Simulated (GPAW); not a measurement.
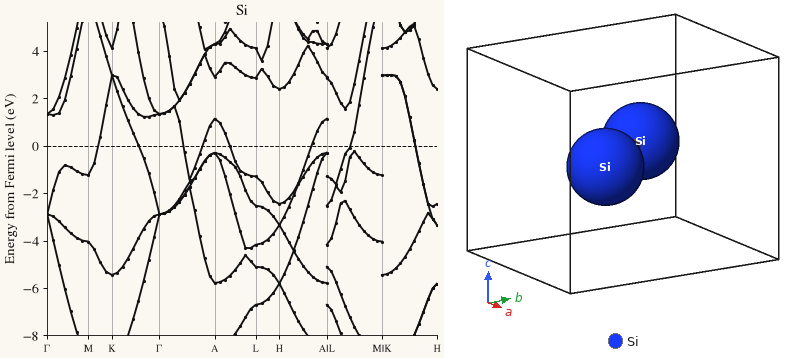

Band structure, beside the structure. Energies are counted from the Fermi level.

The material is Si, space group P6/mmm (No. 191), 2 atoms in the cell; a = 4.121 Å, c = 2.655 Å (hexagonal axes).

Method: BLYP, PAW data sets generated in the run's folder for this functional, no spin polarisation, no spin-orbit coupling, 8×8×10 k mesh, 600 eV cutoff, Fermi-Dirac smearing of 0.05 eV (GPAW 26.7.0).

**Does this material conduct, going by its bands?**

A metal: 2 bands cross the Fermi level along this path.

**Which levels at L lie nearest to the Fermi level?**

At L the nearest levels lie 1.30 eV below and 2.85 eV above the Fermi level.

**On which lines of the path do bands cross the Fermi level?**

Bands cross the Fermi level on M–K, K–Γ, Γ–A, A–L, H–A, L–M and K–H, and not on Γ–M and L–H.

The cell is at 4 GPa in this functional. The cell was built by a generator and needn't be a form met in nature. Bands are joined in order of energy, so crossings between the computed points show as kinks or gaps.

The BLYP band structure behind this (2 atoms in its input) took 39 s of wall time on one thread of Arm Neoverse V1. The host was shared with other jobs, which can slow a run.
